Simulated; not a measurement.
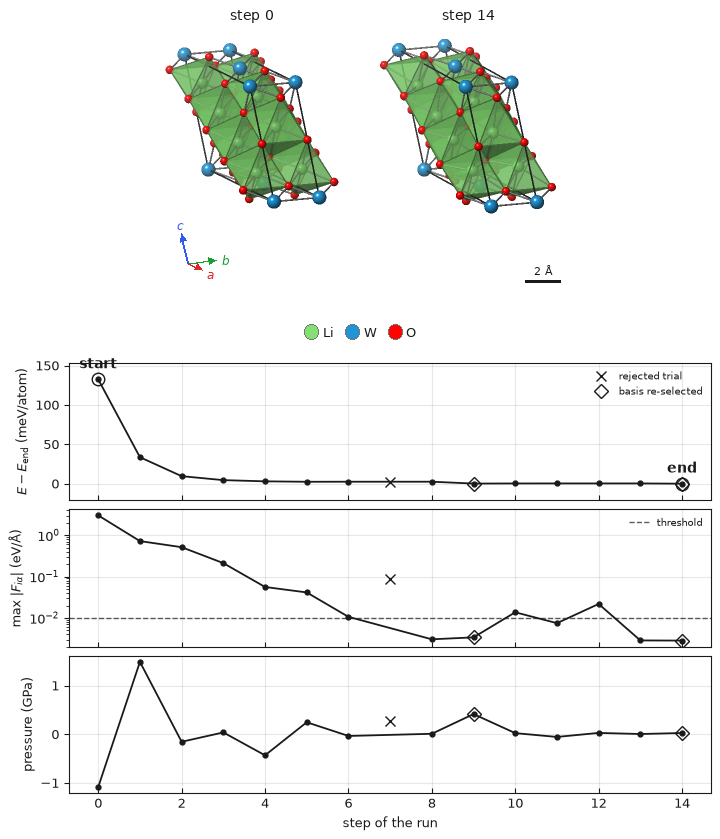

First and last geometry of a relaxation of crystalline Li4WO5 (built on the K4NaCl5-12 type type), with the history of the run. The picture is a polyhedral view of the conventional cell (2 times the calculation's cell), seen slightly off an axis. Lengths and directions refer to the drawn axes.

These are results of an electronic-structure code, DFT, PBEsol, plane waves, PAW, not measurements.

Input file:
```yaml
crystal:
  lattice:
    - [4.84293723, -1.45541335, 0.0]
    - [4.84293723, 1.45541335, 0.0]
    - [-3.53597395, 0.0, 6.22752962]
  atoms:
    - { symbol: Li, position: [0.60411267, 0.60411267, 0.40044135] }
    - { symbol: Li, position: [0.19644847, 0.19644847, 0.80697769] }
    - { symbol: Li, position: [0.80355153, 0.80355153, 0.19302231] }
    - { symbol: Li, position: [0.39588733, 0.39588733, 0.59955865] }
    - { symbol: W, position: [0.0, 0.0, 0.0] }
    - { symbol: O, position: [0.0, 0.0, 0.5] }
    - { symbol: O, position: [0.58896177, 0.58896177, 0.90872425] }
    - { symbol: O, position: [0.19431296, 0.19431296, 0.28391699] }
    - { symbol: O, position: [0.80568704, 0.80568704, 0.71608301] }
    - { symbol: O, position: [0.41103823, 0.41103823, 0.09127575] }
kpoints:
  mp_grid: { grid: [8, 8, 4] }
hamiltonian:
  xc: pbesol
scf:
  occupations: { method: fermi_dirac, width: 0.03 }
relax:
  f_tol: 0.01
  cell: {}
  max_steps: 120
```

Run as
```bash
dft run input.yaml --threads 4 --pin off --max-ram 4608MiB --backend cpu --events-out ev --progress --plain --runs-dir out
```

> Read the history and describe the run.

It converged. The energy falls by 133 meV per atom in 11 accepted moves (14 points after the start). Largest force component: 3 eV/Å at the start, 0.0028 eV/Å at the end. Pressure: −1.08 GPa at the start and 0.03 GPa at the end. The line search rejected the trial step at point 7 of the run, counted from 0. The SCF was repeated twice at an unchanged geometry on a basis and grid sized afresh for the cell, which shifted the energy by 2.4 meV per atom at most. The largest moves relative to the cell, 0.33 Å, are those of Li2 and Li3. Li3 goes roughly along +c. By element the largest moves are Li 0.33 Å, O 0.12 Å. W stays in place. The volume changes by +4.8 %, with a 9.686 → 9.880 Å (+2.0 %), b 2.911 → 2.934 Å (+0.8 %), c 7.161 → 7.463 Å (+4.2 %), β 119.6° → 121.7°. Some distances before and after: Li2–W5 2.851 → 3.195 Å, Li2–O7 2.117 → 2.379 Å, Li1–O8 2.073 → 2.315 Å, Li2–O6 2.079 → 1.843 Å. Bond angles that change, for instance: O8–Li3–O10 178.3° → 159.2°, Li1–O8–Li3 174.9° → 158.3°, O7–Li4–O8 178.9° → 164.3°. The space group stays C2/m (No. 12).

Time and hardware: the PBEsol relaxation behind this (10 atoms in its input) took 2.4 min of wall time on 4 threads of Intel Xeon at 2.5 GHz (Skylake/Cascade Lake), with a peak memory of 0.61 GiB. The host was shared with other jobs. The program was a development build.
